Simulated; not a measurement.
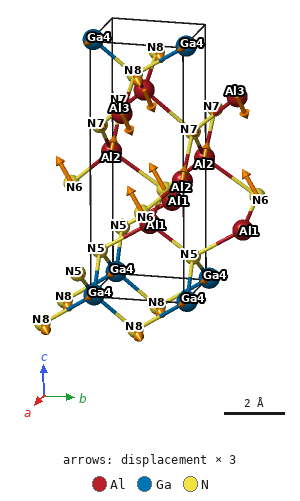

A relaxation of solid Al₃GaN₄ (a generated structure, set up in P1) (coarse preliminary run). The starting structure is drawn; orange arrows show the displacements (the part carried along by the change of the cell is left out), 3 times their true length.

Style: ball-and-stick. Shown: the cell of the calculation, slightly off an axis.

The calculation used an electronic-structure code, DFT PBE, scalar-relativistic, plane waves, PAW.

The input:
```yaml
crystal:
  lattice:
    - [3.0956354606, -0.0463946597, 0.0200031396]
    - [-0.0463946597, 3.1870414717, -0.0238376435]
    - [0.0564057741, -0.0672184846, 8.882762709]
  atoms:
    - { symbol: Al, position: [0.4786264612, 0.5128698511, 0.2513933829] }
    - { symbol: Al, position: [0.0357906205, -0.0022984168, 0.481590855] }
    - { symbol: Al, position: [0.5452948797, 0.4721617152, 0.7791442716] }
    - { symbol: Ga, position: [-0.0028001054, 0.0340532133, 0.0071190565] }
    - { symbol: "N", position: [0.5175663792, -0.0166290726, 0.1378349837] }
    - { symbol: "N", position: [0.0262492152, 0.5625927291, 0.3452630691] }
    - { symbol: "N", position: [0.4681470234, -0.0256332587, 0.623054823] }
    - { symbol: "N", position: [-0.0688744738, 0.4628832394, 0.8745995582] }
basis:
  ecutwfc: 420
kpoints:
  mp_grid: { grid: [4, 4, 2] }
hamiltonian:
  xc: pbe
scf:
  occupations: { method: gaussian, width: 0.1 }
  lower_state_search: "off"
output:
  forces: true
  stress: true
  eigenvalues: true
relax:
  adjacent_minimum: "off"
  f_tol: 0.025
  max_steps: 60
  cell: { stress_tol: 0.25 }
```

Run as
```bash
dft run input.yaml --threads 4 --pin off --max-ram 8192MiB --backend cpu --events-out ev --progress --plain --runs-dir out
```

### Describe the change and its energy.

After 5 accepted moves (7 points after the start) the energy has fallen by 622 meV per atom. The largest force component goes from 14 to 0.0018 eV/Å. Pressure: 18.05 GPa at the start and 0.00 GPa at the end. At 2 points the geometry stayed and the basis and grid were re-selected for the new cell (energy shift of 0.1 meV per atom at most each time). The largest move relative to the cell is that of N6, 0.35 Å along [−1 −2 1]. Largest moves by element: N 0.35 Å, Al 0.34 Å, Ga 0.12 Å. Cell: a 3.096 → 3.146 Å (+1.6 %), b 3.187 → 3.146 Å (−1.3 %), c 8.883 → 8.835 Å (−0.5 %), α 90.9° → 90.0°, β 89.3° → 90.0°, γ 91.7° → 90.0°. Volume −0.2 %. Some distances before and after: Al3–N8 1.475 → 1.903 Å, Al1–N6 1.631 → 1.911 Å, Al2–N6 2.186 → 1.912 Å, Al2–N7 2.147 → 1.912 Å. Bond angles that change, for instance: Al2–N7–Al3 125.3° → 108.8°, Al3–N7–Al3 97.0° → 110.8°, N7–Al3–N7 97.0° → 110.8°. The space group (tolerance 0.01 Å) goes from P1 (No. 1) to P-4m2 (No. 115).

Run time: the PBE cell relaxation behind this (8 atoms in its input) needed 4.5 s (wall time) on 4 threads of AMD EPYC 9R45 (Zen 5), with a peak memory of 0.47 GiB. The host was shared with other jobs. The program was a development build.
